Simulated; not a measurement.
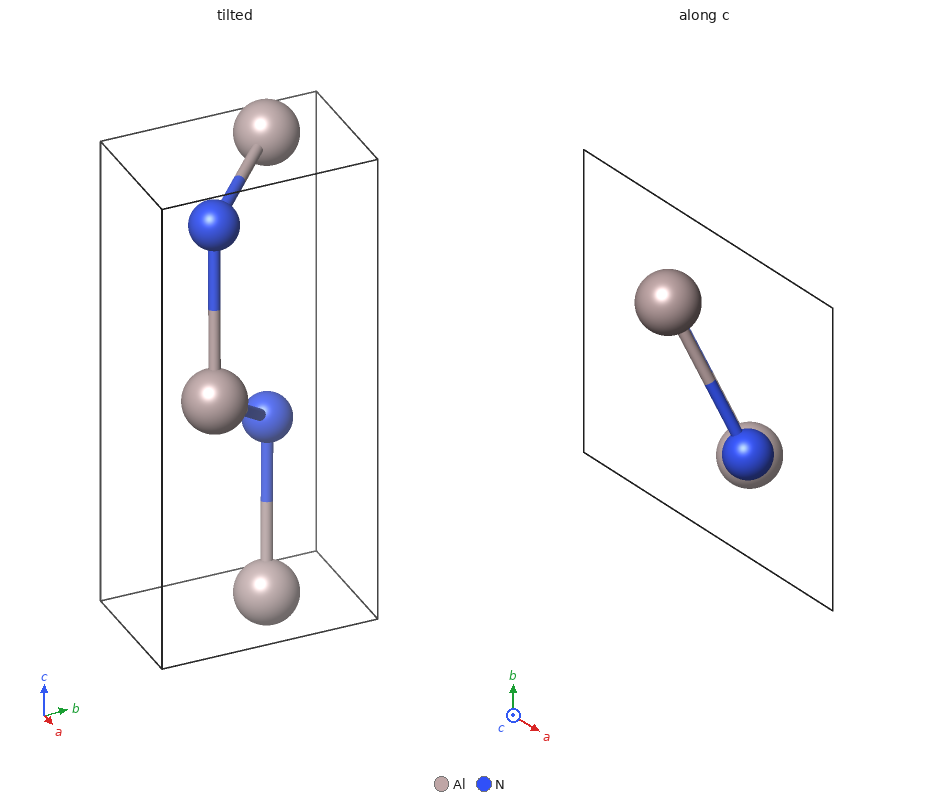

A ball-and-stick rendering, viewed slightly off an axis and along the c axis. Atoms at the boundary of the unit cell (the box) are drawn once for each face, edge or corner they touch.

AlN, a = 3.108 Å, b = 3.186 Å, c = 4.979 Å, α = 90.00°, β = 90.00°, γ = 122.50°. Strictly the space group is P2_1 (No. 4, within 0.01 Å). It is a distorted form of a primitive hexagonal structure, space group P6_3mc (No. 186) within 0.45 Å: wurtzite. The structure was taken from a structure type filled with these elements by a generator (whether the compound takes this form wasn't checked). The cell was then strained or its atoms displaced on purpose. It was run through an electronic-structure code as a DFT input.

This one geometry was computed with an electronic-structure code (DFT, plane waves, PAW) at three levels of theory: HSE06, r2SCAN and PBE. It was relaxed with r2SCAN and then strained.

### Which level gives the highest pressure at this volume, and what does that say about its equilibrium volume?

Highest: PBE (4.7 GPa), which points to the largest equilibrium volume. Lowest, with the smallest volume: HSE06 (-0.6 GPa). Levels within 0.5 GPa of each other can't be told apart.

### How does the band gap change with the level of theory?

PBE: a gap of 4.21 eV, direct; r2SCAN: a gap of 4.85 eV, direct; HSE06: a gap of 5.57 eV, direct.

### Collect the results in a table.

| level | cutoff (eV) | k-mesh of the run's cell | gap (eV) | pressure (GPa) |
| --- | --- | --- | --- | --- |
| HSE06 | 420 | 6×6×4 | 5.57 | -0.6 |
| r2SCAN | 500 | 12×12×6 | 4.85 | 0.0 |
| PBE | 420 | 12×12×6 | 4.21 | 4.7 |

Gaps are taken on the k-mesh, the band path or extra points of each run.

Wall time of the runs with 4 atoms in the input: PBE single point, 8.8 s; r2SCAN single point, 23 s; HSE06 single point, 54 s. They ran on 4 threads (processor not recorded). This isn't a like-for-like benchmark. The program was a development build.
